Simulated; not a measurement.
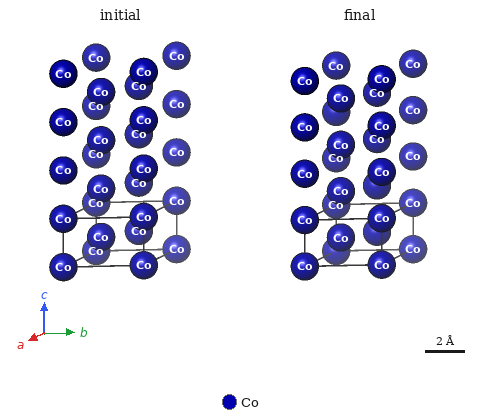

The structure of a crystal of Co (built on the omega_191 type) (coarse preliminary run) before (left) and after (right) a relaxation, at one scale.

Style: spheres-only. Shown: the cell of the calculation, repeated 1 × 1 × 4 with one cell outlined, slightly off an axis.

Case: omega type (P6/mmm, No. 191).

Computed with DFT PBE, scalar-relativistic, plane waves, PAW. Settings: plane-wave cutoff 420 eV; k-point mesh 6 × 6 × 6; occupations gaussian; smearing width 0.1 eV; collinear spin; cell and atoms relaxed; force threshold 0.04 eV/Å; at most 70 steps.

### What changed between the two?

The atoms keep their places relative to the cell (all moves are under 0.005 Å). The drawn cell changes as follows: a = b 4.144 → 3.967 Å (−4.3 %), c 2.541 → 2.436 Å (−4.1 %); the volume changes by −12.1 %. Near-neighbour distances that change, for instance: Co–Co 2.541 → 2.436 Å, Co–Co 2.393 → 2.290 Å. The space group stays P6/mmm (No. 191). The energy falls by 105 meV per atom in 4 accepted moves (5 points after the start). All forces vanish by symmetry, so only the cell relaxes. Pressure: −19.63 GPa at the start and 0.01 GPa at the end. The SCF was repeated once at an unchanged geometry on a basis and grid sized afresh for the cell, which shifted the energy by 1.4 meV per atom at most. The run took about 30 core-seconds on a shared host.

Limits of the set-up: the k-point mesh may be coarse for a cell with partly filled bands.
